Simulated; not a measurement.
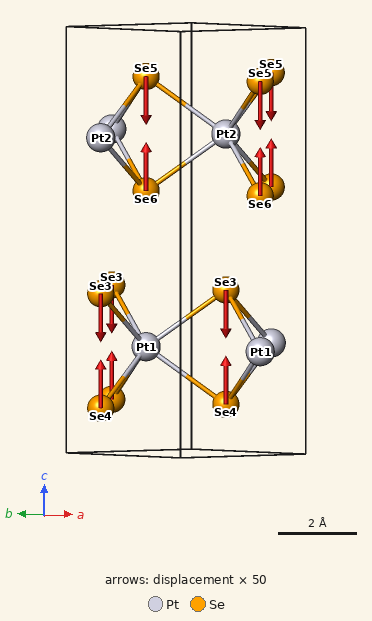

This is a relaxation of a crystal of PtSe₂ (built on the 2H (MoS2) bulk type). The starting structure is drawn; red arrows show the displacements (the part carried along by the change of the cell is left out), magnified 50 times.

The picture is a ball-and-stick view of the cell of the calculation, seen from a free direction.

Method: DFT, r2SCAN+rVV10, plane waves, PAW. Settings: plane-wave cutoff 500 eV; k-point mesh 12 × 12 × 2; occupations fermi dirac; smearing width 0.03 eV; no spin polarisation; cell and atoms relaxed; force threshold 0.01 eV/Å; at most 120 steps.

Q: Atoms of which element are displaced furthest, and by how much?

A: Selenium: up to 0.025 Å, against 0.000 Å for platinum.

Q: What happened in the run?

A: Over 3 accepted moves (5 points after the start) the energy falls by 2.7 meV per atom. Largest force component: 0.04 eV/Å at the start, 0.0015 eV/Å at the end. The pressure goes from 1.57 to −0.01 GPa. The line search rejected the trial step at point 1 of the run, counted from 0. At 1 point the geometry stayed and the basis and grid were re-selected for the new cell (energy shift of 0.1 meV per atom at most each time). The largest moves relative to the cell, 0.025 Å, are those of Se3, Se4, Se5 and Se6. Se5 goes along −c. Pt stays in place. Cell: a = b 3.584 → 3.597 Å (+0.4 %), c 11.049 → 11.251 Å (+1.8 %). Volume +2.6 %. Among the contacts that change: Pt1–Se3 2.546 → 2.553 Å. The space group stays P6_3/mmc (No. 194). The run took 100 s on 2 threads of Arm Neoverse V1, on a shared host, peak memory 0.96 GiB.
